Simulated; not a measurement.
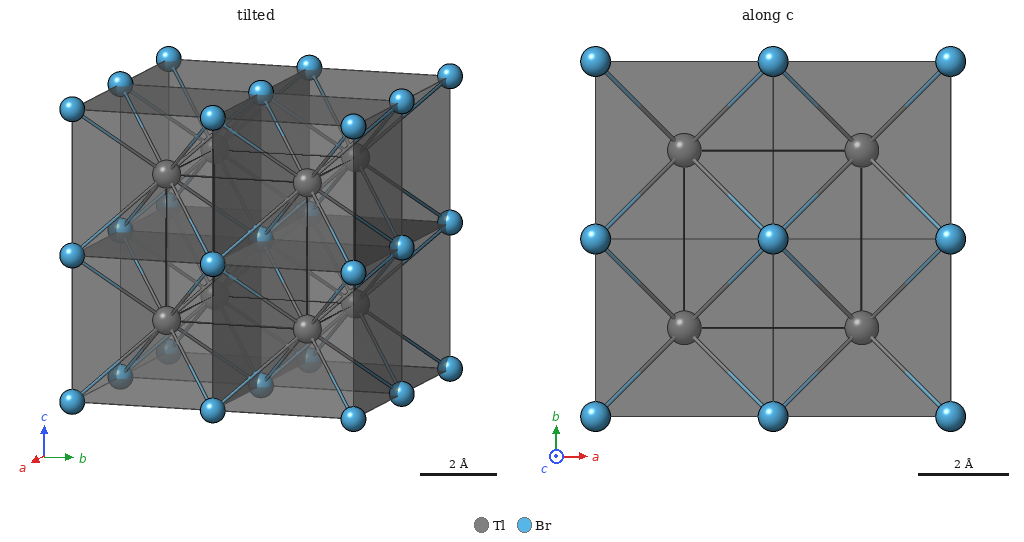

Structure drawing (polyhedral), viewed slightly off an axis and along the c axis. Lines trace the edges of the conventional unit cell. Some atoms of the next cells are drawn as well.

TlBr, space group Pm-3m (No. 221), a = 3.96 Å, b = 3.96 Å, c = 3.96 Å, α = 90.00°, β = 90.00°, γ = 90.00°.

Computational set-up: DFT, HSE06, plane waves, PAW, wavefunction cutoff 420 eV, the zone sampled with 4×4×4 points, no spin polarisation.

### Does it come out as a metal, or with a gap?

A semiconductor at this level, with a gap of 2.49 eV, direct.

### Which way would the volume go on relaxing?

The computed pressure is 1.5 GPa (compressed: it would expand).

It goes back to a structure type filled with these elements by a generator (whether the compound takes this form wasn't checked). The cell was then strained or its atoms displaced on purpose. It was run through an electronic-structure code as a DFT input.

Run time: the HSE06 single point behind this (2 atoms in its input) took 13 s of wall time on 4 threads of Arm Neoverse V1. The host was shared, so the time is rough. The program was a development build.
